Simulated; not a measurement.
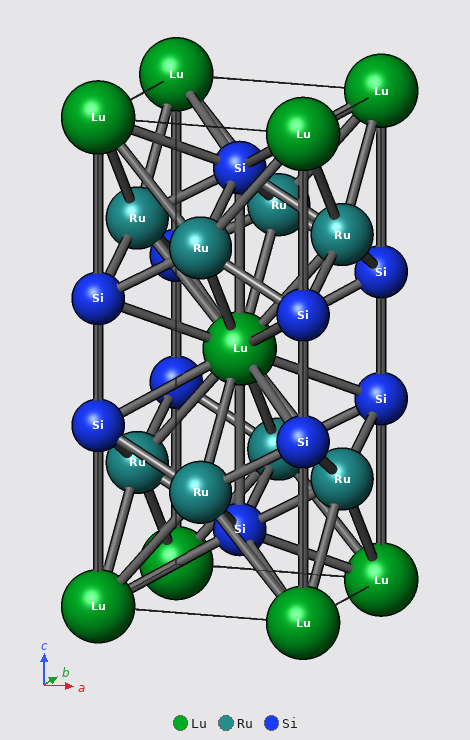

Shown here is a ball-and-stick view of the crystal, taken slightly off an axis. The parallelepiped is the conventional unit cell.

LuSi$_{2}$Ru$_{2}$, ThCr₂Si₂ type, space group I4/mmm (No. 139), a = 4.157 Å, b = 4.157 Å, c = 9.479 Å, α = 90.00°, β = 90.00°, γ = 90.00°. Starting structure: a structure type known for this compound. Earlier steps of the study may have refined or changed the cell and positions. The program was used for an electronic-structure calculation on it.

This one geometry was computed with an electronic-structure code (DFT, plane waves, PAW) at four levels of theory: r2SCAN, LDA, PBEsol and PBE with spin-orbit coupling.

**Which level gives the highest pressure at this volume, and what does that say about its equilibrium volume?**

Highest: PBE with spin-orbit coupling (-0.1 GPa), which points to the largest equilibrium volume. Lowest, with the smallest volume: LDA (-9.0 GPa). Levels within 0.5 GPa of each other can't be told apart.

**How does the band gap change with the level of theory?**

All levels give a metal.

**Collect the results in a table.**

| level | cutoff (eV) | k-mesh of the run's cell | gap (eV) | pressure (GPa) |
| --- | --- | --- | --- | --- |
| r2SCAN | 500 | 10×10×10 | metal | -3.1 |
| LDA | 420 | 10×10×10 | metal | -9.0 |
| PBEsol | 420 | 10×10×10 | metal | -5.2 |
| PBE with spin-orbit coupling | 420 | 10×10×10 | metal | -0.1 |

Gaps are taken on the k-mesh, the band path or extra points of each run.

Wall times with 5 atoms in the input: LDA single point, 6.5 s; PBEsol single point, 6.8 s; r2SCAN single point, 15 s; PBE single point with spin-orbit coupling, 70 s. They ran on 4 threads of Arm Neoverse V2. Launch command: `dft run input.yaml --threads 4 --pin off --max-ram 8192MiB --backend cpu --events-out ev --progress --plain --runs-dir out`. This isn't a like-for-like benchmark. The hosts were shared, and the program was a development build.
